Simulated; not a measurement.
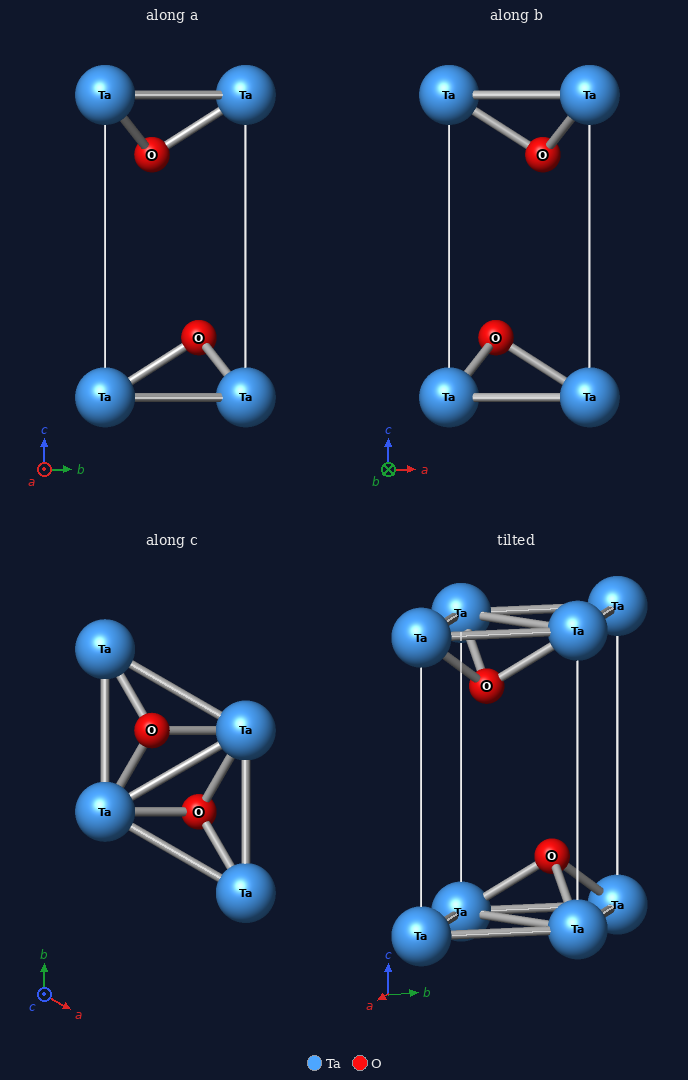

An orthographic ball-and-stick view of the structure, along the a axis, along the b axis, along the c axis and slightly off an axis. The lines enclose the conventional unit cell; boundary atoms appear with their images.

Lattice parameters: a = 3.0440 Å, b = 3.0440 Å, c = 5.6662 Å, α = 90.000°, β = 90.000°, γ = 120.000°.

> From the views, write a CIF in P1 with every atom of the cell, with free fractional coordinates to two decimals.

```cif
data_structure
_symmetry_space_group_name_H-M 'P 1'
_symmetry_Int_Tables_number 1
_cell_length_a 3.0440
_cell_length_b 3.0440
_cell_length_c 5.6662
_cell_angle_alpha 90.000
_cell_angle_beta 90.000
_cell_angle_gamma 120.000
_cell_volume 45.47
loop_
_atom_site_label
_atom_site_type_symbol
_atom_site_fract_x
_atom_site_fract_y
_atom_site_fract_z
_atom_site_occupancy
Ta1 Ta 0.00 0.00 0.00 1
O1 O 0.3333 0.6667 0.20 1
O2 O 0.6667 0.3333 0.80 1
```

The structure comes from a structure type filled with these elements by a generator (whether the compound takes this form wasn't checked). Earlier steps of the study may have refined or changed the cell and positions. The program was used for an electronic-structure calculation on it.

Time and hardware: the run behind this (3 atoms in its input) took 45 s of wall time on one thread of Intel Xeon Platinum 8488C (Sapphire Rapids). Launch command: `dft run input.yaml --threads 1 --pin off --max-ram 3072MiB --backend cpu --events-out ev --progress --plain --runs-dir out`. The host was shared, so the time is rough. The program was a development build.
